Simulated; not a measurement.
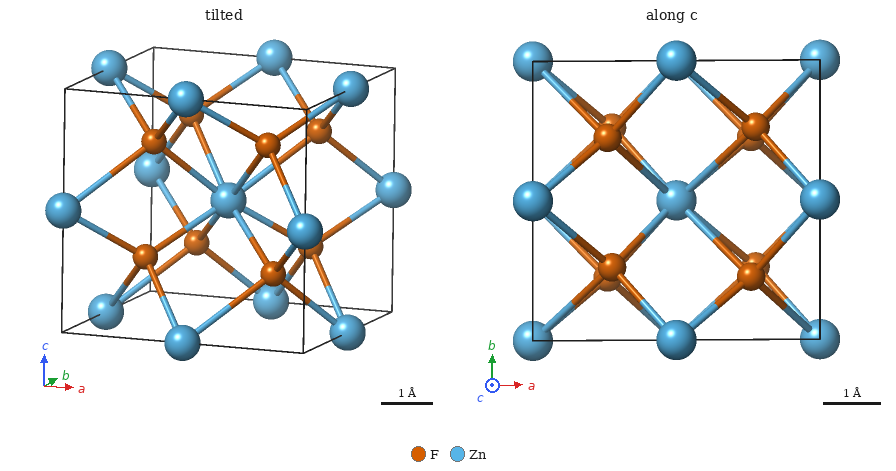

View slightly off an axis and along the c axis, drawn as a ball-and-stick model. The drawn cell (a repeat of the simulation cell) is drawn as a box. Cell: a = 5.07 Å, b = 4.93 Å, c = 4.84 Å, α = 87.77°, β = 91.12°, γ = 89.70°.

Shown is a generated cell, made by substituting some atoms of a known structure, with the atoms shaken, as it stood before any relaxation. It went into a calculation with the program.

Notes on the structure:

The structure is one of ZnF$_{2}$. The space group is P1: only translations remain. It is a distorted form of a face-centred cubic structure, space group Fm-3m (No. 225) within 0.60 Å: fluorite (CaF₂ type). It has 12 atoms to the cell (4 Zn, 8 F).

Method used: DFT, PAW plane waves, PBE. It ran with wavefunction cutoff 420 eV, k-points about 0.38 Å⁻¹ apart, Fermi-Dirac smearing of 0.1 eV, no spin polarisation.

Is it conducting or gapped at this level?

An insulator at this level, with a gap of 3.99 eV on the k-mesh.

What net charge does each kind of atom have (Bader)?

Zn +1.49 e; F -0.74 e.

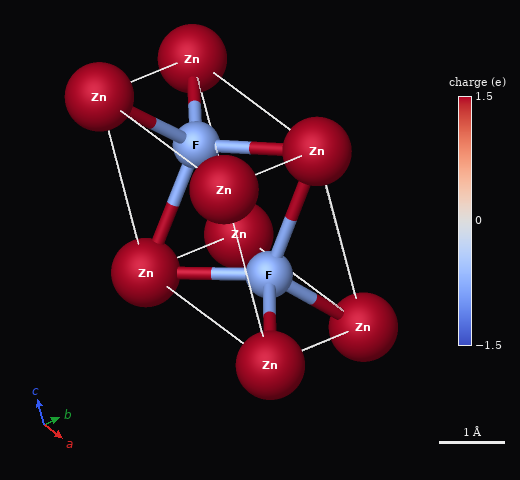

The atoms coloured by those charges. The run's cell of 3 atoms is drawn in a reduced setting, so axes and origin can differ from the first picture.

Does this geometry sit at a stationary point of the energy?

No. The largest force is 1.61 eV/Å, on F. The pressure is 15.3 GPa, so the cell would expand.

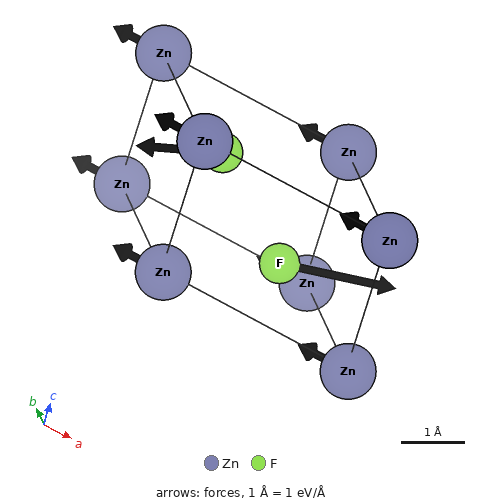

The forces as arrows. The run's cell of 3 atoms is drawn in a reduced setting, so axes and origin can differ from the first picture.

Time and hardware: the run behind this (3 atoms in its input) needed 12 s (wall time) on 2 threads (processor not recorded). The program was a development build.
